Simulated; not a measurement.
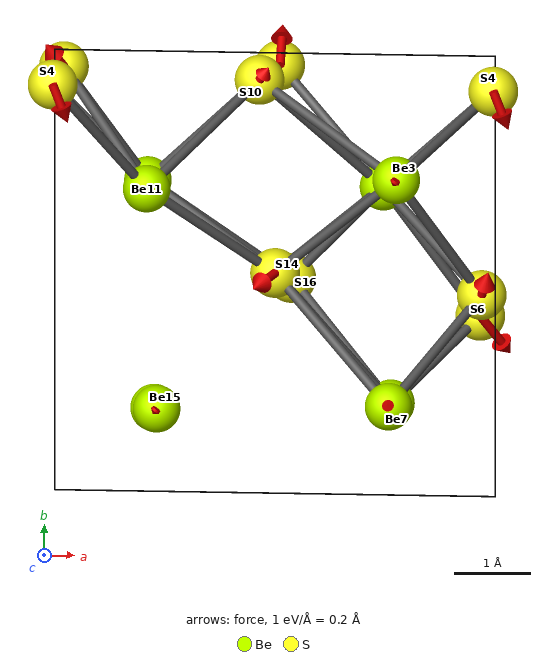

Starting geometry of crystalline BeS (built on the CsCl-221 type type) with the computed forces as red arrows. The picture is a ball-and-stick view of the cell of the calculation (origin shifted), seen along the c axis.

Case: shaken.

The calculation used an electronic-structure code, DFT, PBEsol, plane waves, PAW. Set-up: plane-wave cutoff 420 eV; k-point mesh 4 × 4 × 4; occupations fermi dirac; smearing width 0.05 eV; no spin polarisation; cell and atoms relaxed; force threshold 0.01 eV/Å; at most 120 steps.

Is this structure relaxed? If not, where do the atoms go?

Answer. It isn't relaxed: the largest force vector, on an S atom, is 4.06 eV/Å. The final displacements follow the starting forces only in part (cosine between the two patterns 0.54). An S atom moves most relative to the cell: 2.12 Å along −b. By element the largest moves are S 2.12 Å, Be 0.27 Å. The drawn cell changes as follows: a 5.807 → 4.882 Å (−15.9 %), b 5.801 → 11.233 Å (+93.6 %), c 5.743 → 4.882 Å (−15.0 %), α 90.1° → 90.0°, β 89.6° → 90.0°, γ 90.9° → 90.0°; the volume changes by +38.4 %. Near-neighbour distances that change, for instance: S–S 2.573 → 5.616 Å, S–S 2.810 → 5.617 Å, S–S 2.854 → 5.617 Å, S–S 2.900 → 5.616 Å. New near contacts form: Be–S (2.81 → 2.11 Å), Be–S (2.83 → 2.11 Å). Near contacts open: Be–S (2.13 → 4.72 Å), Be–S (2.27 → 4.72 Å), Be–S (2.29 → 4.72 Å), Be–S (2.33 → 4.72 Å). Bond angles that change, for instance: Be–S–Be 85.4° → 70.6°, S–Be–S 95.0° → 109.4°, S–Be–S 121.8° → 109.4°. The space group (tolerance 0.01 Å) goes from P1 (No. 1) to P4/nmm (No. 129). After 27 accepted moves (31 points after the start) the energy has fallen by 1257 meV per atom. The largest force component goes from 2.7 to 0.00092 eV/Å. Pressure: 4.96 GPa at the start and 0.01 GPa at the end. The line search rejected the trial step at point 27 of the run, counted from 0. The SCF was repeated 3 times at an unchanged geometry on a basis and grid sized afresh for the cell, which shifted the energy by 52.0 meV per atom at most. The run took 7.6 min on 1 × NVIDIA H100 80GB HBM3 with 2 threads of AMD EPYC 7R13 Processor (Zen 3), with other jobs on the host, peak memory 1.4 GiB.
